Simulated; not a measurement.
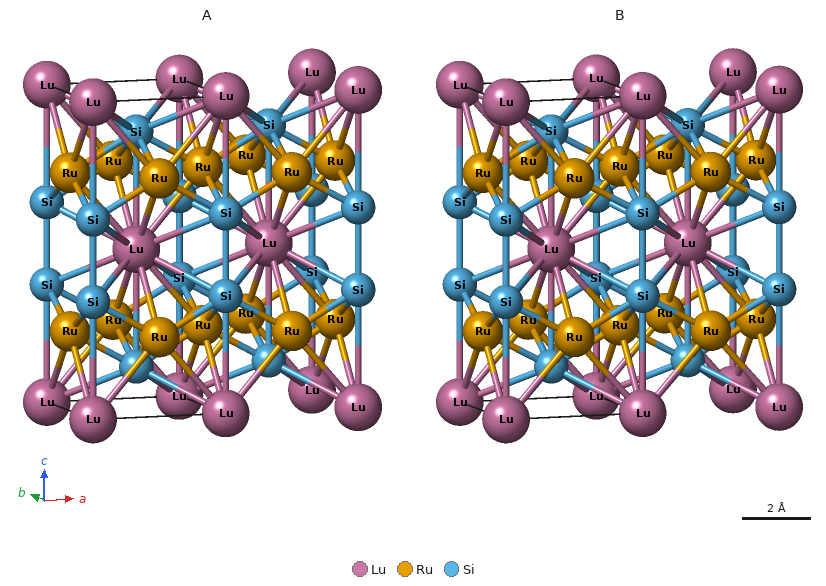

Two geometries of a crystal of LuSi$_{2}$Ru$_{2}$ (built on the ThCr2Si2 type): one is the relaxed structure, the other was perturbed away from it. The picture is a ball-and-stick view of the conventional cell (2 times the calculation's cell), repeated 2 × 1 × 1 with one cell outlined, seen slightly off an axis. Lengths and directions refer to the drawn axes.

The calculation used an electronic-structure code, DFT PBE, scalar-relativistic, plane waves, PAW. (plane-wave cutoff 420 eV; k-point mesh 10 × 10 × 10; occupations gaussian; smearing width 0.05 eV; no spin polarisation)

Which one is perturbed?

Answer. Structure B is the perturbed one. The cell is strained by +3.0 % along a and none across it (volume +3.0 %), the atoms keeping their fractional coordinates. No relaxation follows. It costs 13.8 meV per atom. Pressure: 0.0 GPa before, −4.9 GPa after. The principal stresses (compression positive) are −2.9 GPa along c, −3.1 GPa along b, −8.6 GPa along a. The largest forces, 0.27 eV/Å, act on 2 Si atoms of the calculation's cell. It is metallic before and after. Some distances before and after: Ru–Si 2.370 → 2.370 to 2.425 Å, Lu–Ru 3.152 → 3.152 to 3.194 Å, Lu–Si 3.187 → 3.228 Å. The space group (tolerance 0.01 Å) goes from I4/mmm (No. 139) to Immm (No. 71).

Wall times with 5 atoms in the input: PBE single point, 9 s; PBE cell relaxation, 57 s. They ran on 4 threads of Arm Neoverse V2. Launch command: `dft run input.yaml --threads 4 --pin off --max-ram 8192MiB --backend cpu --events-out ev --progress --plain --runs-dir out`. Each time covers all that its run computed. The hosts were shared with other jobs. The program was a development build.
